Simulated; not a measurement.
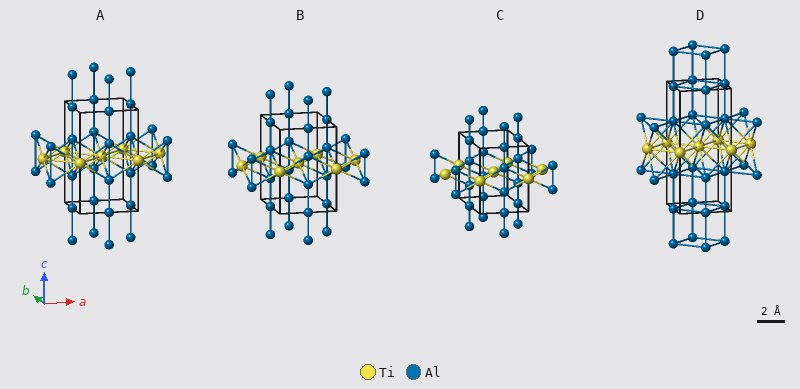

4 geometries from one relaxation of solid TiAl₃ (a generated structure, set up in Cmmm) (coarse preliminary run), in shuffled order. Style: ball-and-stick. Shown: the conventional cell (2 times the calculation's cell), slightly off an axis. Lengths and directions refer to the drawn axes.

The calculation used DFT PBE, scalar-relativistic, plane waves, PAW. Settings: plane-wave cutoff 420 eV; k-point mesh 6 × 6 × 4; occupations gaussian; smearing width 0.1 eV; no spin polarisation; cell and atoms relaxed; force threshold 0.04 eV/Å; at most 70 steps.

> Order the frames from highest to lowest energy.

C, B, A, D. They are steps 0, 6, 14, 26, at +28.769 eV per cell of the calculation, +6.017 eV per cell of the calculation, +1.647 eV per cell of the calculation relative to the last. The largest moves relative to the cell, 0.28 Å, are those of Al atoms. Ti stays in place. Cell: a 3.734 → 3.959 Å (+6.0 %), b 6.342 → 3.966 Å (−37.5 %), c 4.977 → 9.318 Å (+87.2 %). Volume +24.1 %. Among the contacts that change: Al–Al 1.837 → 4.008 Å, Al–Al 1.570 → 2.655 Å, Al–Al 3.680 → 2.802 Å, Ti–Ti 3.680 → 2.802 Å. New near contacts form: Al–Al (3.68 → 2.80 Å), Ti–Ti (3.68 → 2.80 Å). Near contacts open: Al–Al (1.84 → 4.01 Å). Bond angles that change, for instance: Al–Ti–Al 127.6° → 89.3°, Ti–Al–Ti 127.6° → 89.3°, Ti–Al–Al 116.2° → 135.4°. The space group (tolerance 0.01 Å) goes from Cmmm (No. 65) to P4/mmm (No. 123). After 23 accepted moves (26 points after the start) the energy has fallen by 28.769 eV per cell of the calculation. Largest force component: 12 eV/Å at the start, 0.0023 eV/Å at the end. The pressure goes from 136.21 to −0.02 GPa. At 3 points the geometry stayed and the basis and grid were re-selected for the new cell (energy shift of 1.140 eV per cell of the calculation at most each time).

Timing: the PBE cell relaxation behind this (4 atoms in its input) took 92 s of wall time on one thread of Intel Xeon at 2.7 GHz, with a peak memory of 0.39 GiB. Launch command: `dft run input.yaml --threads 1 --pin off --max-ram 2560MiB --backend cpu --events-out ev --progress --plain --runs-dir out`. The host was shared with other jobs. The program was a development build.
